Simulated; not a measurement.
## Run report: B₉N₉O, nudged elastic band (part 3 of 3)

Continued. System: B₉N₉O (slab, 19 atoms in the cell). Method: DFT r2SCAN-D3(BJ), scalar-relativistic, plane waves, PAW, spin-polarised; cutoff 500 eV, 2×2×1 k-mesh, Gaussian smearing of 0.05 eV, collinear spins. It belongs to a series of runs on one base structure; here: band between the two ends.

Geometry of the input (Å; fractional positions):
```
7.5300  0.0000  0.0000
-3.7650  6.5212  0.0000
0.0000  0.0000  11.0000
B  -0.0023  0.0034  0.0856
N  0.2203  0.1128  0.0867
B  0.0014  0.3316  0.1209
N  0.2229  0.4468  0.0926
B  0.0014  0.6779  0.0907
N  0.2202  0.7799  0.0909
B  0.3309  0.0022  0.0889
N  0.5532  0.1129  0.0909
B  0.3296  0.3354  0.0856
N  0.5522  0.4462  0.0812
B  0.3311  0.6666  0.0902
N  0.5535  0.7795  0.0852
B  0.6665  0.0019  0.0902
N  0.8862  0.1101  0.0926
B  0.6551  0.3317  0.0907
N  0.8819  0.4512  0.1024
B  0.6640  0.6691  0.0827
N  0.8869  0.7809  0.0813
O  0.9328  0.4003  0.2255
```

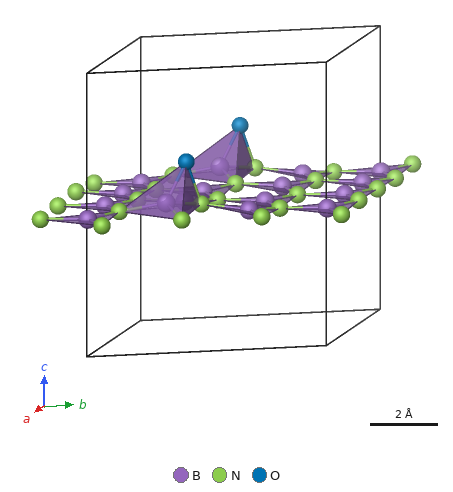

Figure 1. The input geometry (polyhedral view of the cell of the calculation, with the vacuum cut short, seen slightly off an axis; polyhedra are completed across the faces of the cell).

## Output, continued
```
  k-point 3 ↓: bands = ["-22.0461", "-21.3764", "-20.8710", "-20.2828", "-19.8448", "-18.8546", "-18.8335", "-18.7320", "-18.5905", "-18.4928", "-12.3640", "-11.6371", "-11.5837", "-11.4887", "-11.3399", "-8.9798", "-8.9660", "-8.8066", "-8.7368", "-8.6870", "-8.5819", "-7.8986", "-7.6661", "-7.5087", "-7.3466", "-7.2781", "-6.8176", "-6.6725", "-6.5209", "-6.4556", "-5.5632", "-5.5325", "-5.3540", "-4.6881", "-4.3591", "-4.2623", "-4.1748", "-3.2874", "-3.0651", "-2.8710", "2.3846", "2.9077", "2.9512", "3.0661", "3.3115", "3.5200", "4.6442", "4.7080", "4.8686", "5.1264", "5.2584", "5.4555", "5.5084", "5.6410", "6.6265", "7.2457", "7.2676", "7.3810"]
this run last wrote the band of iteration 13 to [file]
--- NEB band (9 images, 13 band iterations, 725 SCF iterations) ---
  forward barrier  = 1.839242 eV
  backward barrier = 1.839242 eV
  lagrangian_above_aufbau_ev (what the smearing adds, to first order; not taken off the barriers): saddle image -0.003116 eV, end points +0.000000 and +0.000000 eV
  climbing image's point = of an order that was not read
  energies are F+E_penalty+E_count in eV, relative to image 0
  image     s (Å)  Δ vs image 0  max|band force component| (eV/Å)     M (μB)  M_abs (μB)
      0    0.0000      0.000000                                 —    +0.0000      0.0000
      1    0.4384      0.762149                          4.858e-3    +0.0000      0.0000
  *   2    0.8769      1.839242                          3.764e-3    +0.0000      0.0000
      3    1.3037      0.803716                          3.654e-3    +0.0000      0.0000
      4    1.7306      0.000535                          2.590e-3    +0.0000      0.0000
      5    2.1576      0.114147                          6.788e-3    +0.0000      0.0000
      6    2.5846      0.531639                          1.204e-2    +0.0000      0.0000
      7    3.0118      0.135213                          7.046e-3    +0.0000      0.0000
      8    3.4389     -0.000000                                 —    +0.0000      0.0000
  climbing-image geometry (image 2):
  cell:  # Å, volume = 540.1486 Å³
    - [7.53, 0.0, 0.0]
    - [-3.765, 6.521171, 0.0]
    - [0.0, 0.0, 11.0]
  atoms:
    - { symbol: B, position: [-0.0036392446710111085, 0.004068044607897463, 0.08750796166817065] }
    - { symbol: N, position: [0.21953993901105603, 0.11404991355861072, 0.08799693856656765] }
    - { symbol: B, position: [-0.0017984160339872268, 0.33842545006149033, 0.12542563370712734] }
    - { symbol: N, position: [0.22351918507950858, 0.44890920408714774, 0.08809293336224824] }
    - { symbol: B, position: [-0.0027746249769682874, 0.6711830470824883, 0.0872259126706209] }
    - { symbol: N, position: [0.21960468266355468, 0.7812032371906594, 0.08774912517306108] }
    - { symbol: B, position: [0.3305830920991753, 0.0031593340246401417, 0.08785642753316865] }
    - { symbol: N, position: [0.5525172529762784, 0.11405001169359735, 0.08798747157521927] }
    - { symbol: B, position: [0.33127527118569505, 0.3359558819028627, 0.08693271269760326] }
    - { symbol: N, position: [0.5526905985426033, 0.44737541112671925, 0.08392019844790924] }
    - { symbol: B, position: [0.33196127928103936, 0.6711840216940179, 0.08727073765342358] }
    - { symbol: N, position: [0.5531723089296195, 0.7814877775357248, 0.08362245281387182] }
    - { symbol: B, position: [0.6657086996199864, 0.004065909446727502, 0.08750741577234637] }
    - { symbol: N, position: [0.8849779327443903, 0.11195143101092837, 0.09124156535708053] }
    - { symbol: B, position: [0.6626898999585924, 0.3359571571107732, 0.08687489109902001] }
    - { symbol: N, position: [0.8833983221430264, 0.4489132870476844, 0.088032232545817] }
    - { symbol: B, position: [0.6642374837856168, 0.670466390176032, 0.08379016127068885] }
    - { symbol: N, position: [0.8863212848401145, 0.7814913147194984, 0.08359473270428311] }
    - { symbol: O, position: [1.0171826803217088, 0.3764073559224994, 0.2519161053817729] }
```

## The last band as extended XYZ (Å, eV, eV/Å)
```
19
Lattice="7.5300 0.0000 0.0000 -3.7650 6.5212 0.0000 0.0000 0.0000 11.0000" Properties=species:S:1:pos:R:3:forces:R:3 image=0 energy=-5462.03491
B    -0.0303    0.0224    0.9412    0.0024  -0.0041  -0.0052
N     1.2342    0.7354    0.9535    0.0029  -0.0031   0.0048
B    -1.2376    2.1624    1.3302    0.0105   0.0000   0.0022
N    -0.0036    2.9137    1.0183   -0.0022   0.0095   0.0025
B    -2.5422    4.4209    0.9972   -0.0074  -0.0124  -0.0048
N    -1.2782    5.0856    0.9995    0.0044   0.0043   0.0043
B     2.4836    0.0141    0.9775    0.0010  -0.0015   0.0005
N     3.7407    0.7362    0.9996   -0.0006  -0.0112   0.0039
B     1.2193    2.1869    0.9414    0.0067   0.0012  -0.0126
N     2.4780    2.9095    0.8935   -0.0047   0.0060   0.0091
B    -0.0162    4.3468    0.9924   -0.0045  -0.0109   0.0018
N     1.2329    5.0835    0.9369   -0.0024   0.0055   0.0009
B     5.0115    0.0126    0.9924    0.0028   0.0059   0.0034
N     6.2588    0.7181    1.0187   -0.0070  -0.0059  -0.0018
B     3.6843    2.1630    0.9972    0.0034   0.0184  -0.0048
N     4.9419    2.9422    1.1263   -0.0041   0.0029   0.0030
B     2.4807    4.3632    0.9102    0.0066  -0.0077  -0.0102
N     3.7382    5.0923    0.8938   -0.0067   0.0038   0.0053
O     5.5166    2.6106    2.4802   -0.0011  -0.0009  -0.0023
19
Lattice="7.5300 0.0000 0.0000 -3.7650 6.5212 0.0000 0.0000 0.0000 11.0000" Properties=species:S:1:pos:R:3:forces:R:3 image=1 energy=-5461.27276
B    -0.0468    0.0215    0.9489    0.1029  -0.0414  -0.1157
N     1.2180    0.7409    0.9665    0.0889  -0.0232  -0.0116
B    -1.2144    2.1695    1.3251    0.7521  -0.3120  -0.4574
N     0.0019    2.9252    0.9287    0.2124  -0.0183  -0.3364
B    -2.5457    4.4063    1.0048    0.1565   0.2463   0.3814
N    -1.2934    5.0918    0.9688    0.0890  -0.0211   0.0269
B     2.4651    0.0205    0.9643    0.0361  -0.0010  -0.0147
N     3.7262    0.7441    0.9766    0.0972   0.0035   0.0716
B     1.2181    2.1952    0.9311    0.0414   0.0368  -0.2151
N     2.4839    2.9159    0.9217    0.1913  -0.0121  -0.0104
B    -0.0282    4.3563    0.9485    0.1314  -0.1727  -0.0938
N     1.2195    5.0931    0.9192    0.1084  -0.0263  -0.0047
B     4.9977    0.0216    0.9669    0.1408  -0.0408   0.0350
N     6.2450    0.7198    0.9915    0.1600  -0.0887  -0.1016
B     3.6985    2.1703    1.0167   -0.0835  -0.1718   0.5124
N     4.9833    2.9253    1.1451    0.3180  -0.0185   1.4764
B     2.4676    4.3691    0.9223    0.0559  -0.0254   0.0032
N     3.7298    5.0863    0.9185    0.1216  -0.0834  -0.0092
O     5.9003    2.5468    2.6349   -2.7202   0.7703  -1.1362
19
Lattice="7.5300 0.0000 0.0000 -3.7650 6.5212 0.0000 0.0000 0.0000 11.0000" Properties=species:S:1:pos:R:3:forces:R:3 image=2 energy=-5460.19567
B    -0.0427    0.0265    0.9626    0.0008   0.0000  -0.0021
N     1.2237    0.7437    0.9680   -0.0017   0.0002   0.0013
B    -1.2877    2.2069    1.3797   -0.0014  -0.0004  -0.0017
N    -0.0070    2.9274    0.9690   -0.0013   0.0011   0.0004
B    -2.5479    4.3769    0.9595    0.0009  -0.0006   0.0034
N    -1.2876    5.0944    0.9652   -0.0001  -0.0006  -0.0027
B     2.4774    0.0206    0.9664    0.0004  -0.0006   0.0018
N     3.7311    0.7437    0.9679    0.0008  -0.0002  -0.0003
B     1.2296    2.1908    0.9563    0.0002  -0.0010  -0.0030
N     2.4774    2.9174    0.9231   -0.0006   0.0005   0.0020
B    -0.0273    4.3769    0.9600   -0.0007   0.0005   0.0018
N     1.2231    5.0962    0.9198    0.0006   0.0007   0.0011
B     4.9975    0.0265    0.9626   -0.0002   0.0003  -0.0016
N     6.2424    0.7301    1.0037   -0.0005  -0.0009   0.0008
B     3.7252    2.1908    0.9556    0.0013  -0.0001   0.0007
N     4.9618    2.9274    0.9684    0.0006   0.0001  -0.0018
B     2.4774    4.3722    0.9217   -0.0001   0.0002  -0.0033
N     3.7317    5.0962    0.9195   -0.0007   0.0010   0.0010
O     6.2422    2.4546    2.7711    0.0019  -0.0003   0.0022
19
Lattice="7.5300 0.0000 0.0000 -3.7650 6.5212 0.0000 0.0000 0.0000 11.0000" Properties=species:S:1:pos:R:3:forces:R:3 image=3 energy=-5461.23120
B    -0.0426    0.0218    0.9667   -0.1406  -0.0407   0.0344
N     1.2290    0.7443    0.9762   -0.0965   0.0040   0.0722
B    -1.3598    2.1702    1.3264   -0.7648  -0.3174  -0.4606
N    -0.0282    2.9251    1.1412   -0.3274  -0.0216   1.4882
B    -2.5466    4.3564    0.9481   -0.1321  -0.1763  -0.0949
N    -1.2813    5.0919    0.9686   -0.0891  -0.0204   0.0268
B     2.4901    0.0206    0.9644   -0.0342  -0.0004  -0.0177
N     3.7372    0.7410    0.9666   -0.0894  -0.0229  -0.0111
B     1.2565    2.1706    1.0157    0.0881  -0.1748   0.5110
N     2.4714    2.9161    0.9217   -0.1930  -0.0125  -0.0105
B    -0.0290    4.4061    1.0041   -0.1563   0.2522   0.3821
N     1.2254    5.0864    0.9187   -0.1224  -0.0841  -0.0090
B     5.0022    0.0217    0.9492   -0.1020  -0.0420  -0.1155
N     6.2403    0.7200    0.9918   -0.1600  -0.0872  -0.1020
B     3.7373    2.1954    0.9309   -0.0392   0.0393  -0.2133
N     4.9533    2.9254    0.9282   -0.2149  -0.0174  -0.3462
B     2.4876    4.3692    0.9223   -0.0550  -0.0255   0.0019
N     3.7357    5.0932    0.9190   -0.1081  -0.0258  -0.0041
O     6.5755    2.5442    2.6401    2.7367   0.7733  -1.1318
19
Lattice="7.5300 0.0000 0.0000 -3.7650 6.5212 0.0000 0.0000 0.0000 11.0000" Properties=species:S:1:pos:R:3:forces:R:3 image=4 energy=-5462.03438
B    -0.0553    0.0133    0.9911   -0.0035  -0.0011   0.0032
N     1.2155    0.7368    1.0050   -0.0034  -0.0010   0.0023
B    -1.3407    2.1614    1.3271    0.0016  -0.0002  -0.0014
N     0.0140    2.9429    1.1421    0.0011   0.0010  -0.0060
B    -2.5575    4.3472    0.9879   -0.0033  -0.0010   0.0042
N    -1.2955    5.0858    1.0023   -0.0037  -0.0007   0.0029
B     2.4725    0.0144    0.9789   -0.0041  -0.0007   0.0013
N     3.7218    0.7356    0.9499   -0.0037  -0.0006  -0.0001
B     1.2709    2.1641    1.0061    0.0000  -0.0013  -0.0012
N     2.4771    2.9101    0.8945   -0.0011  -0.0006  -0.0007
B    -0.0315    4.4205    1.0044   -0.0026   0.0021  -0.0013
N     1.2179    5.0920    0.8954   -0.0026   0.0008  -0.0021
B     4.9862    0.0222    0.9365   -0.0036   0.0001  -0.0009
N     6.2272    0.7182    1.0113   -0.0037  -0.0001   0.0026
B     3.7358    2.1873    0.9340   -0.0020  -0.0008   0.0015
N     4.9591    2.9143    1.0056   -0.0015  -0.0016   0.0104
B     2.4755    4.3636    0.9089   -0.0033  -0.0007   0.0004
N     3.7236    5.0843    0.9330   -0.0031  -0.0011   0.0020
O     6.9512    2.6057    2.4860    0.0426   0.0076  -0.0170
19
Lattice="7.5300 0.0000 0.0000 -3.7650 6.5212 0.0000 0.0000 0.0000 11.0000" Properties=species:S:1:pos:R:3:forces:R:3 image=5 energy=-5461.92076
B    -0.0495    0.0055    0.9864    0.0002   0.0147   0.0097
N     1.2185    0.7293    0.9757    0.0277   0.0170  -0.0356
B    -1.2923    2.1701    1.2747    0.0157   0.0037   0.2729
N     0.0072    2.9351    0.9134    0.0963  -0.0015   0.2061
B    -2.5529    4.3437    1.0105    0.0138  -0.0077   0.0011
N    -1.2943    5.0852    0.9437    0.0240  -0.0110   0.0360
B     2.4745    0.0136    0.9840    0.0314  -0.0136  -0.0079
N     3.7258    0.7345    1.0246    0.0188  -0.0053  -0.0257
B     1.2733    2.1588    0.9748    0.1139  -0.0119  -0.2459
N     2.4824    2.9070    1.0205    0.0414  -0.0029  -0.1669
B    -0.0301    4.4245    0.9066    0.0330  -0.0121   0.0594
N     1.2223    5.0938    0.9129    0.0227   0.0040  -0.0261
B     4.9903    0.0236    0.9814    0.0260   0.0029  -0.0103
N     6.2352    0.7168    1.0211    0.0115  -0.0050   0.0448
B     3.7420    2.1857    1.0579    0.0446  -0.0022  -0.0866
N     4.9719    2.9119    1.0955   -0.0032   0.0074  -0.0286
B     2.4760    4.3584    0.9770    0.0247   0.0177  -0.0619
N     3.7256    5.0767    0.9807    0.0170   0.0127  -0.0160
O     7.1555    2.6454    2.3584   -0.5596  -0.0069   0.0817
19
Lattice="7.5300 0.0000 0.0000 -3.7650 6.5212 0.0000 0.0000 0.0000 11.0000" Properties=species:S:1:pos:R:3:forces:R:3 image=6 energy=-5461.50327
B    -0.0331   -0.0027    0.9817   -0.0002  -0.0002   0.0020
N     1.2199    0.7199    0.9961    0.0050   0.0014  -0.0070
B    -1.2844    2.1674    1.1232    0.0195   0.0026   0.0522
N    -0.0297    2.9367    0.7993    0.0184   0.0058   0.0076
B    -2.5440    4.3477    1.0100    0.0020  -0.0036   0.0073
N    -1.2913    5.0911    0.9237    0.0034  -0.0029   0.0037
B     2.4733    0.0215    0.9882    0.0048   0.0004  -0.0010
N     3.7324    0.7370    1.0390    0.0029  -0.0025   0.0004
B     1.2245    2.1662    1.1129    0.0070  -0.0007  -0.0443
N     2.4758    2.9081    1.1145    0.0040  -0.0010  -0.0087
B    -0.0322    4.4314    0.8731    0.0061   0.0043  -0.0023
N     1.2262    5.0915    0.9267    0.0041  -0.0001  -0.0059
B     4.9922    0.0222    0.9882    0.0055   0.0032   0.0021
N     6.2453    0.7197    0.9957    0.0019  -0.0030   0.0050
B     3.7335    2.1870    1.1055    0.0079   0.0021  -0.0045
N     4.9900    2.9084    1.1120    0.0022   0.0015   0.0130
B     2.4788    4.3484    1.0126    0.0044   0.0006  -0.0064
N     3.7323    5.0695    0.9889    0.0033   0.0001  -0.0018
O     7.4855    2.6487    2.3088   -0.1022  -0.0076  -0.0111
19
Lattice="7.5300 0.0000 0.0000 -3.7650 6.5212 0.0000 0.0000 0.0000 11.0000" Properties=species:S:1:pos:R:3:forces:R:3 image=7 energy=-5461.89970
B    -0.0152    0.0048    0.9859    0.0030   0.0154   0.0097
N     1.2300    0.7169    1.0195   -0.0134  -0.0064   0.0474
B    -1.3359    2.1590    0.9782   -0.1357  -0.0165  -0.2925
N    -0.0701    2.9350    0.8991   -0.1166  -0.0009   0.2040
B    -2.5400    4.3579    0.9802   -0.0244   0.0207  -0.0592
N    -1.2864    5.0939    0.9129   -0.0247   0.0053  -0.0235
B     2.4755    0.0238    0.9825   -0.0291   0.0051  -0.0120
N     3.7398    0.7347    1.0274   -0.0182  -0.0054  -0.0233
B     1.2249    2.1704    1.2684   -0.0337   0.0074   0.3180
N     2.4926    2.9118    1.1010    0.0003   0.0084  -0.0256
B    -0.0338    4.4252    0.9017   -0.0369  -0.0124   0.0573
N     1.2303    5.0855    0.9424   -0.0251  -0.0123   0.0315
B     4.9916    0.0140    0.9850   -0.0343  -0.0161  -0.0043
N     6.2475    0.7287    0.9765   -0.0293   0.0180  -0.0396
B     3.7240    2.1858    1.0649   -0.0527  -0.0020  -0.0839
N     4.9840    2.9069    1.0294   -0.0461  -0.0030  -0.1665
B     2.4884    4.3436    1.0126   -0.0133  -0.0100  -0.0001
N     3.7401    5.0760    0.9824   -0.0175   0.0131  -0.0140
O     7.8215    2.6456    2.3501    0.6477  -0.0082   0.0766
19
Lattice="7.5300 0.0000 0.0000 -3.7650 6.5212 0.0000 0.0000 0.0000 11.0000" Properties=species:S:1:pos:R:3:forces:R:3 image=8 energy=-5462.03491
B    -0.0085    0.0126    0.9924    0.0028   0.0059   0.0034
N     1.2388    0.7181    1.0187   -0.0070  -0.0059  -0.0018
B    -1.3357    2.1630    0.9972    0.0034   0.0184  -0.0048
N    -0.0781    2.9422    1.1263   -0.0041   0.0029   0.0030
B    -2.5393    4.3632    0.9102    0.0066  -0.0077  -0.0102
N    -1.2818    5.0923    0.8938   -0.0067   0.0039   0.0053
B     2.4797    0.0224    0.9412    0.0024  -0.0041  -0.0052
N     3.7442    0.7354    0.9535    0.0029  -0.0031   0.0048
B     1.2724    2.1624    1.3302    0.0105   0.0000   0.0022
N     2.5064    2.9137    1.0183   -0.0022   0.0095   0.0025
B    -0.0322    4.4209    0.9972   -0.0074  -0.0124  -0.0048
N     1.2318    5.0856    0.9995    0.0044   0.0043   0.0043
B     4.9936    0.0141    0.9775    0.0010  -0.0015   0.0005
N     6.2507    0.7362    0.9996   -0.0006  -0.0112   0.0039
B     3.7293    2.1869    0.9414    0.0067   0.0012  -0.0126
N     4.9880    2.9095    0.8935   -0.0047   0.0060   0.0091
B     2.4938    4.3468    0.9924   -0.0045  -0.0109   0.0018
N     3.7429    5.0835    0.9369   -0.0024   0.0055   0.0009
O     8.0266    2.6106    2.4802   -0.0011  -0.0009  -0.0023
```

The r2SCAN-D3(BJ) path search behind this (19 atoms in its input) needed 9.2 min of wall time on 4 threads of AMD EPYC 9R45 (Zen 5), with a peak memory of 7.4 GiB. The command was `dft run input.yaml --threads 4 --pin off --max-ram 10240MiB --backend cpu --events-out ev --progress --plain --runs-dir out`. The host was shared, so the time is rough. The program was a development build.
